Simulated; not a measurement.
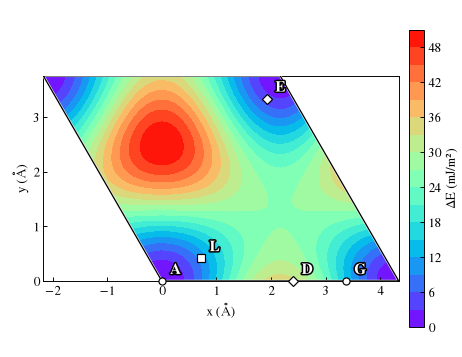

A bilayer of two InAs sheets of the honeycomb type (4 atoms in the cell). The upper layer of a bilayer is slid over the lower one; relaxed at each slide: nothing; the origin of the map has As4 above In1; the distance between the facing planes is held at 4.29 Å. Places are given modulo a cell vector. The map is drawn in real space over the plane of the slide. The grid has 9 × 9 points; 19 points were computed and 62 follow by symmetry. Energies are in mJ/m², from the lowest grid point. At a held distance the lowest stacking need not be the one that binds best once the distance relaxes. Theory: DFT PBE+D3(BJ), scalar-relativistic, plane waves, PAW. Settings: cutoff 420 eV, k-mesh 6×6×1, gaussian smearing 0.05 eV, no spin polarisation.

Drawn: filled contours, the outline of one cell of the plane, lettered points. Between grid points the surface is interpolated.

Rank the lettered points by energy, lowest first.

Answer. A (0.0 mJ/m²), E (4.1 mJ/m²), L (10.0 mJ/m²), G (14.4 mJ/m²), D (33.6 mJ/m²).

What kind of point is each of A, D, G, L: minimum, saddle, maximum or slope?

Answer. A: minimum; D: on a slope; G: on a slope; L: on a slope. (In these two coordinates alone; a stationary point may lie a little off the grid point.)

PAW datasets: the set soft_1.

The run behind this (4 atoms in its input) took 4.9 min of wall time on one thread of Arm Neoverse V2. Launch command: `dft run input.yaml --threads 1 --pin off --max-ram 3072MiB --backend cpu --events-out ev --progress --plain --runs-dir out`. The host was shared with other jobs. The program was a development build.
